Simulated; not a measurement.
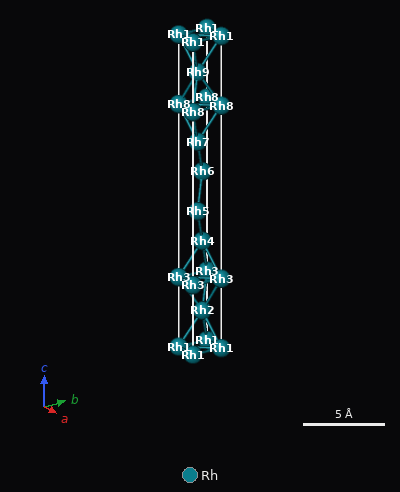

Figure 1. The input geometry (ball-and-stick view of the cell of the calculation, seen slightly off an axis; atoms are numbered from 1 in the order of the input).

# Rh: single-point calculation

- system: Rh (R-3m, 9 atoms in the cell)
- method: DFT, PBE, plane waves, PAW, no spin polarisation

The structure was built on a prototype by a generator; it need not be a known phase. Figures and captions count atoms from 1; the log counts them from 0 in places.

Log
```
Engine: dft, aarch64-unknown-linux-gnu
Pseudopotentials: kind: paw
Pseudopotential: Rh, paw, valence charge 17, recommended cutoff 420 eV (normal), Rh.paw
Functional definition: PBE
  parameter kappa = 0.804
  parameter beta = 0.06672455060314922
  exchange = pbe_x(kappa = kappa, mu = beta*pi^2/3)
  correlation = pbe_c(beta = beta)
Crystal: 9 atoms, lattice volume = 126.730 Å³
Basis set: ecut = 420 eV, 2509 PW (Γ), exchange–correlation on 40×40×270 points (8 copies of the dense FFT grid, shifted against one another)
Bands: 92, of which v1, the nominal top of the filled ones, is band 77 counted from 1 (76 counted from 0)
Symmetry: 36 space group operations
Space group: R-3m (ITA 166), of the structure as read, at distance tolerance 5.0e-5 Å
k-points: 101 of 972
Non-local potential: Rh, projectors of the file, l = 0: 3, l = 1: 2, l = 2: 2, l = 3: 1
PAW form: soft (Blöchl's): semilocal exchange-correlation on the pseudo side does not see the compensation charge
PAW one-centre angular grid: Rh, 590 points (default); XC on 64 Gauss nodes
Initial density: superposition of atomic densities (neutral atoms: chi_scale 0, normalization atom), corrected by the library's trained network
Initial wavefunctions: pseudopotential atomic-orbital guess
Functional: x = pbe(κ = 0.804, μ = 0.2195149727645171), c = pbe(β = 0.06672455060314922)
SCF iter   1: F=—  HF=-57625.785046 eV  |F-HF|=—  |Δ(HF+E_count)|=         —  Δρ=6.73e-3  dr2=6.36e-2  ethr=1.77e-3  ⟨swp⟩=5.5  Hψ=29617  notcnv=0  defer=125
SCF iter   2: F=—  HF=-57626.043420 eV  |F-HF|=—  |Δ(HF+E_count)|=   2.58e-1  Δρ=3.82e-2  dr2=5.96e0  ethr=4.16e-5  ⟨swp⟩=2.0  Hψ=15800  notcnv=0  defer=364
SCF iter   3: F=—  HF=-57625.792553 eV  |F-HF|=—  |Δ(HF+E_count)|=   2.51e-1  Δρ=3.70e-3  dr2=3.70e-2  ethr=4.16e-5  ⟨swp⟩=2.0  Hψ=13999  notcnv=0  defer=364
SCF iter   4: F=—  HF=-57625.792136 eV  |F-HF|=—  |Δ(HF+E_count)|=   4.17e-4  Δρ=6.95e-4  dr2=2.26e-4  ethr=2.42e-5  ⟨swp⟩=1.0  Hψ=10030  notcnv=0  defer=212
SCF iter   5: F=—  HF=-57625.792241 eV  |F-HF|=—  |Δ(HF+E_count)|=   1.05e-4  Δρ=1.90e-4  dr2=2.09e-5  ethr=1.47e-7  ⟨swp⟩=2.0  Hψ=12956  notcnv=0  defer=212
SCF iter   6: F=—  HF=-57625.792108 eV  |F-HF|=—  |Δ(HF+E_count)|=   1.34e-4  Δρ=6.37e-5  dr2=1.46e-6  ethr=1.36e-8  ⟨swp⟩=2.0  Hψ=13072  notcnv=0  defer=218
SCF iter   7: F=—  HF=-57625.792108 eV  |F-HF|=—  |Δ(HF+E_count)|=   6.33e-7  Δρ=2.39e-5  dr2=4.16e-7  ethr=9.54e-10  ⟨swp⟩=2.0  Hψ=12966  notcnv=0  defer=218
SCF iter   8: F=-57625.792108 eV  HF=-57625.792108 eV  |F-HF|=9.26e-9  |Δ(HF+E_count)|=   4.09e-9  Δρ=5.33e-6  dr2=1.35e-8  ethr=6.54e-11  ⟨swp⟩=7.6  Hψ=37719  notcnv=0
SCF 1 converged in 8 iterations: F = -57625.792108 eV  dr2 = 1.35e-8
  greatest PAW one-centre occupation: 1.000 electrons in one spin orbital (limit 2), on the Rh atom at site 6 (counted from 0), in its partial waves of l = 0
```

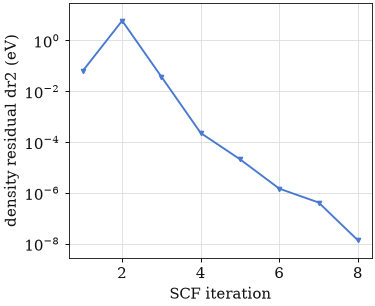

Figure 2. Convergence of the self-consistent field: density residual dr2 against the SCF iteration. The residual comes down, with one marked jump up, by a factor of about 90, at step 2.

```
SCF converged after 8 iterations
Free energy (F): -57625.792108 eV
Harris-Foulkes:  -57625.792108 eV  (|F-HF|=9.26e-9)
Internal energy: -57625.720028 eV  (E = F + TS)
E sigma→0 (E₀):  -57625.756068 eV
Entropy (-TS):   -0.072081 eV (-8.009 meV/atom)
Fermi energy:    21.754450 eV
--- Per-component energies (eV) ---
  E_band       = -855.435332
  E_kinetic    = 5155.199836
  E_local      = -14338.385496  (includes V_loc(G=0)·N_el)
  E_nonlocal   = 3191.331581
  E_hartree    = 5040.414447
  E_xc         = -1995.583485
  E_vxc        = -2505.072537  (∫ρ·V_xc dr)
  E_paw        = -32281.874983  (= ΣΔE_a)
  E_vpaw       = -2439.343511  (= ΣTr[D̂ρ^β])
  E_aug_tail   = 0.007747  (compensation charges beyond the density's cutoff)
  E_ewald      = -22396.829675
  E_smearing   = -0.072081  (= −TS)
  E_closure    = -0.000000  (closes the sum)
  Σ components = -57625.792108   (vs F -57625.792108, Δ=0.00e0)
--- Forces (eV/Å), atoms counted from 1 ---
  atom   1  Rh     0.00000000    -0.00000000     0.00000000
  atom   2  Rh     0.00000000    -0.00000000     0.00006515
  atom   3  Rh     0.00000000     0.00000000    -0.00006515
  atom   4  Rh     0.00000000     0.00000000     0.00000000
  atom   5  Rh     0.00000000    -0.00000000     0.00006515
  atom   6  Rh    -0.00000000     0.00000000    -0.00006515
  atom   7  Rh    -0.00000000    -0.00000000    -0.00000000
  atom   8  Rh     0.00000000    -0.00000000     0.00006515
  atom   9  Rh     0.00000000     0.00000000    -0.00006515
  max |Σ_I F_I| component: 2.16e-17 eV/Å
--- Stress (GPa, compression-positive) ---
        0.000656       0.000000       0.000000
        0.000000       0.000656       0.000000
        0.000000       0.000000       0.000265
  P = ⅓ Tr σ = 0.0005 GPa (0.005 kbar)
--- Band table (eV; the first three rows and the last of 101) ---
  k-point 0: bands = ["-57.0876", "-57.0789", "-57.0789", "-57.0342", "-57.0342", "-57.0104", "-56.9945", "-56.9793", "-56.9793", "-25.2430", "-25.2430", "-25.1285", "-25.0593", "-24.8639", "-24.8639", "-24.6750", "-24.6750", "-24.6750", "-24.6750", "-24.6618", "-24.6618", "-24.6598", "-24.6598", "-24.6434", "-24.6434", "-24.6194", "-24.6194", "-24.6194", "-24.6194", "-24.5908", "-24.5908", "-24.5908", "-24.5908", "-24.5800", "-24.5800", "-24.5787", "13.9252", "14.3985", "14.3985", "15.4822", "15.4822", "15.8183", "15.8183", "15.9301", "15.9628", "18.4903", "18.4903", "18.5902", "18.5902", "18.6953", "18.6953", "18.7349", "18.7349", "18.7349", "18.7349", "18.7535", "18.8431", "18.8431", "18.8431", "18.8431", "18.9299", "18.9299", "19.1376", "19.1376", "19.1670", "19.1670", "19.1670", "19.1670", "19.7912", "19.8431", "20.3019", "20.3019", "20.4844", "20.4844", "20.4844", "20.4844", "21.1099", "21.1099", "21.1099", "21.1099", "21.5022", "21.5022", "21.8042", "21.8042", "22.0169", "22.0169", "22.0334", "22.0334", "22.0334", "22.0334", "30.7062", "30.7062"]
  k-point 1: bands = ["-57.0864", "-57.0833", "-57.0751", "-57.0406", "-57.0250", "-57.0156", "-56.9904", "-56.9841", "-56.9767", "-25.2602", "-25.2099", "-25.1643", "-25.0141", "-24.9410", "-24.7898", "-24.7167", "-24.6773", "-24.6773", "-24.6706", "-24.6706", "-24.6651", "-24.6651", "-24.6388", "-24.6388", "-24.6296", "-24.6296", "-24.6157", "-24.6099", "-24.6099", "-24.5980", "-24.5980", "-24.5881", "-24.5850", "-24.5850", "-24.5813", "-24.5813", "13.9798", "14.1407", "14.7340", "15.1152", "15.7625", "15.7918", "15.8657", "15.8991", "15.9295", "18.4310", "18.5087", "18.6631", "18.7056", "18.7056", "18.7106", "18.7106", "18.7312", "18.7342", "18.7473", "18.7473", "18.8245", "18.8245", "18.8890", "18.8890", "18.9037", "18.9037", "19.1224", "19.1224", "19.1637", "19.1637", "19.1771", "19.1871", "19.1871", "20.3186", "20.3186", "20.3772", "20.3772", "20.5712", "20.6088", "20.6088", "20.9555", "20.9555", "21.2819", "21.2819", "21.3443", "21.4303", "21.4303", "21.8591", "21.8591", "21.9541", "21.9541", "22.0773", "22.0773", "22.4275", "30.1677", "31.6328"]
  k-point 2: bands = ["-57.0849", "-57.0764", "-57.0764", "-57.0321", "-57.0321", "-57.0087", "-56.9928", "-56.9779", "-56.9779", "-25.2370", "-25.2369", "-25.1257", "-25.0571", "-24.8673", "-24.8671", "-24.6921", "-24.6887", "-24.6809", "-24.6786", "-24.6757", "-24.6686", "-24.6684", "-24.6667", "-24.6566", "-24.6471", "-24.6336", "-24.6271", "-24.6263", "-24.6197", "-24.6012", "-24.5978", "-24.5962", "-24.5960", "-24.5915", "-24.5827", "-24.5813", "14.0335", "14.5014", "14.5017", "15.5807", "15.5822", "15.9026", "15.9038", "16.0275", "16.0578", "18.3583", "18.3672", "18.5222", "18.5259", "18.6134", "18.6565", "18.7378", "18.7383", "18.7638", "18.7952", "18.8133", "18.8213", "18.8461", "18.8950", "18.9235", "18.9688", "19.0014", "19.0060", "19.1537", "19.1672", "19.1967", "19.2382", "19.2408", "19.5727", "19.7409", "20.2366", "20.2650", "20.2891", "20.3269", "20.5778", "20.5781", "20.9892", "21.0050", "21.1190", "21.1222", "21.2039", "21.2721", "21.5104", "21.7924", "21.8081", "22.0479", "22.0487", "22.0528", "23.0637", "23.0812", "30.7073", "30.7097"]
  k-point 100: bands = ["-56.9809", "-56.9809", "-56.9809", "-56.9422", "-56.9422", "-56.9422", "-56.9422", "-56.9422", "-56.9422", "-25.1149", "-25.1149", "-25.1149", "-25.0834", "-25.0834", "-25.0834", "-25.0651", "-25.0651", "-25.0651", "-25.0076", "-25.0076", "-25.0076", "-24.9787", "-24.9787", "-24.9787", "-24.9140", "-24.9140", "-24.9140", "-24.8215", "-24.8215", "-24.8215", "-24.7433", "-24.7433", "-24.7433", "-24.7222", "-24.7222", "-24.7222", "16.7108", "16.7108", "16.7108", "17.1044", "17.1044", "17.1044", "17.2720", "17.2720", "17.2720", "17.4297", "17.4297", "17.4297", "17.6402", "17.6402", "17.6402", "17.9377", "17.9377", "17.9377", "18.6524", "18.6524", "18.6524", "18.6914", "18.6914", "18.6914", "18.7437", "18.7437", "18.7437", "19.9549", "19.9549", "19.9549", "20.2466", "20.2466", "20.2466", "21.1095", "21.1095", "21.1095", "21.7842", "21.7842", "21.7842", "21.9005", "21.9005", "21.9005", "22.0384", "22.0384", "22.0384", "28.2041", "28.2041", "28.2041", "28.4440", "28.4440", "28.4440", "28.8908", "28.8908", "28.8908", "29.3372", "29.3372"]
```

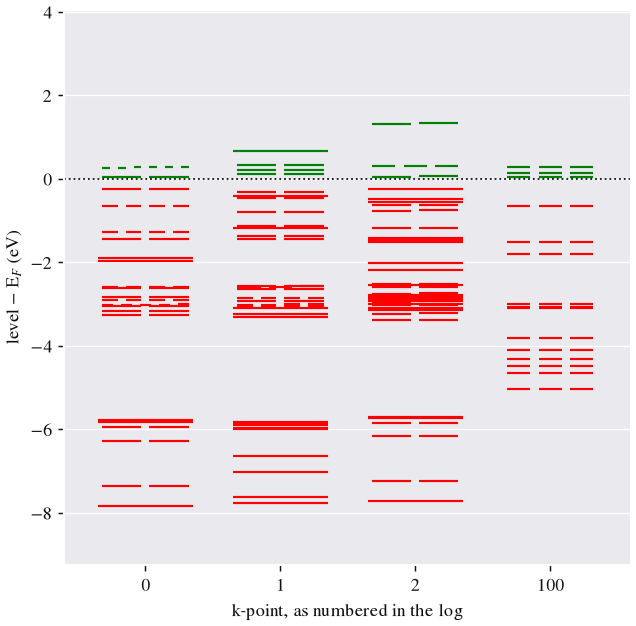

Figure 3. Kohn–Sham levels near the Fermi level (dotted) at the few k-points that the log prints; levels within 0.02 eV of each other stand side by side. The system is metallic on the full mesh.

The run was set up as follows.

Input file
```yaml
crystal:
  lattice:
    - [2.7119865708, 0.0, 0.0]
    - [-1.3559932854, 2.348649265, 0.0]
    - [0.0, 0.0, 19.8962910489]
  atoms:
    - { symbol: Rh, position: [0.0, 0.0, 0.0] }
    - { symbol: Rh, position: [0.3333333333, 0.6666666667, 0.1105476185] }
    - { symbol: Rh, position: [0.0, 0.0, 0.2227857149] }
    - { symbol: Rh, position: [0.3333333333, 0.6666666667, 0.3333333333] }
    - { symbol: Rh, position: [0.6666666667, 0.3333333333, 0.4438809518] }
    - { symbol: Rh, position: [0.3333333333, 0.6666666667, 0.5561190482] }
    - { symbol: Rh, position: [0.6666666667, 0.3333333333, 0.6666666667] }
    - { symbol: Rh, position: [0.0, 0.0, 0.7772142851] }
    - { symbol: Rh, position: [0.6666666667, 0.3333333333, 0.8894523815] }
basis:
  ecutwfc: 420
kpoints:
  mp_grid: { grid: [18, 18, 3] }
hamiltonian:
  xc: pbe
scf:
  occupations: { method: gaussian, width: 0.1 }
  mixing: { preconditioner: none }
output:
  forces: true
  eigenvalues: true
  stress: true
```

Command:
```bash
dft run input.yaml --threads 1 --pin off --max-ram 2560MiB --backend cpu --events-out ev --progress --plain --runs-dir out
```

Key numbers

| quantity | value |
| --- | --- |
| outcome | converged |
| space group (tolerance 0.01 Å) | R-3m (166) |
| electrons treated | 153 |
| free energy | −57625.7921 eV |
| Fermi energy | 21.754 eV |
| gap on the k-point mesh | none (metallic) |
| pressure | 0.00 GPa |
| largest force (length of the vector) | under 0.001 eV/Å |
| hardware | 1 thread of Arm Neoverse V1, 24 GiB of memory available, shared host |
| wall time | 60 s |
| peak memory | 0.9 GiB |

Settings noted for this run: scf.mixing.preconditioner set to none.
